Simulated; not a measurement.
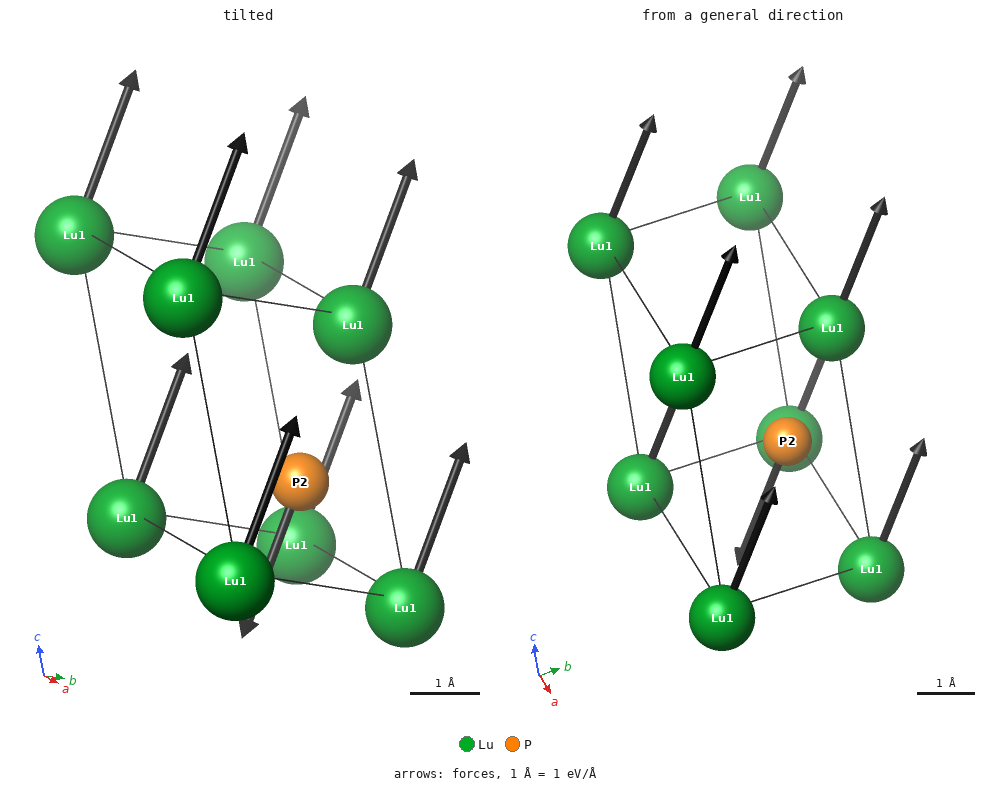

View slightly off an axis and from a general direction, drawn as a spheres-only model. Atoms at the boundary of the cell (the run's own, in a reduced setting) (the box) are drawn once for each face, edge or corner they touch. The arrows are the computed forces on the atoms.

System: LuP. Computational set-up: unnamed code, DFT PBE, scalar-relativistic, plane waves, PAW, a cutoff energy of 420 eV, k-points about 0.18 Å⁻¹ apart, Gaussian smearing of 0.05 eV, no spin polarisation.

> Could this be the end point of a relaxation?

No. The atoms still feel forces of up to about 2.1 eV/Å, far above a usual threshold of 0.01 to 0.03 eV/Å.

> On which atom is the force largest?

Lu1 and P2, about 2.1 eV/Å.

The model was built from a structure type filled with these elements by a generator (whether the compound takes this form wasn't checked). The cell was then strained or its atoms displaced on purpose. It was run through an electronic-structure code as a DFT input.

Timing: the PBE single point behind this (2 atoms in its input) took 36 s (wall time) on 2 threads of Arm Neoverse V1, with a peak memory of 0.77 GiB. The host was shared with other jobs. The program was a development build.
